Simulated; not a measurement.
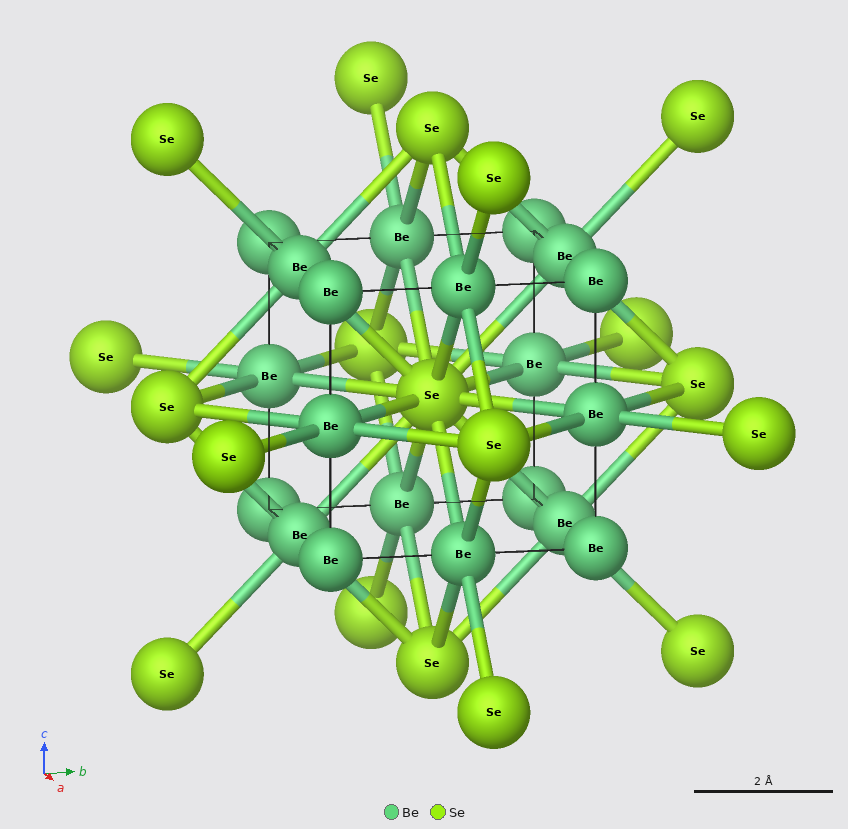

Ball-and-stick drawing of the structure, looking slightly off an axis. Atoms at the boundary of the conventional unit cell (the box) are drawn once for each face, edge or corner they touch. Every bond is drawn to its end, so some atoms lie outside the box. Cell: a = 3.96 Å, b = 3.96 Å, c = 3.96 Å, α = 90.00°, β = 90.00°, γ = 90.00°.

The structure was taken from a random cell made by a generator, so it need not be a real form of the compound. Earlier steps of the study may have refined or changed the cell and positions. A calculation with the program used it as input.

Question: Summary of the structure:

Answer: The stoichiometry is Be4Se. Space group: Pm-3m (No. 221). Lattice: primitive cubic. It has 5 atoms to the cell (4 Be, 1 Se).

The numbers come from DFT PBE, scalar-relativistic, plane waves, PAW, using a cutoff energy of 420 eV, a 10×10×10 k-point grid, Gaussian smearing of 0.1 eV, no spin polarisation.

Question: What is the band gap, if any?

Answer: No gap: in this calculation bands cross the Fermi level.

Question: What net charge does each kind of atom have (Bader)?

Answer: Be -3.07 to +1.31 e; Se -0.84 e.

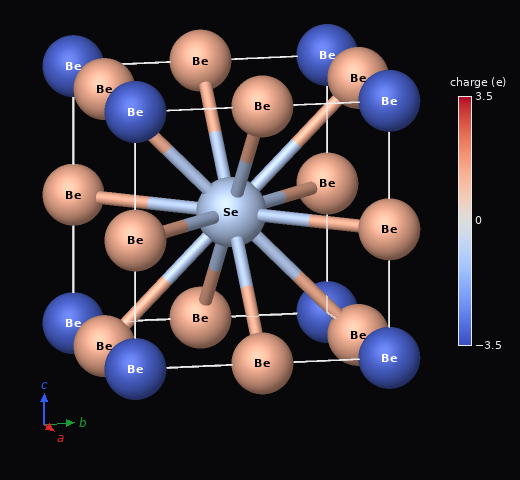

The atoms coloured by those charges. The run's cell of 5 atoms is drawn.

Question: Can this geometry be taken as optimised?

Answer: Yes. All forces vanish to within 0.01 eV/Å. The pressure is 0.0 GPa, close to zero.

Run time: the PBE single point behind this (5 atoms in its input) needed 78 s of wall time on one thread of Arm Neoverse V2, with a peak memory of 0.35 GiB. Command: `dft run input.yaml --threads 1 --pin off --max-ram 2560MiB --backend cpu --events-out ev --progress --plain --runs-dir out`. The host was shared, so the time is rough. The program was a development build.
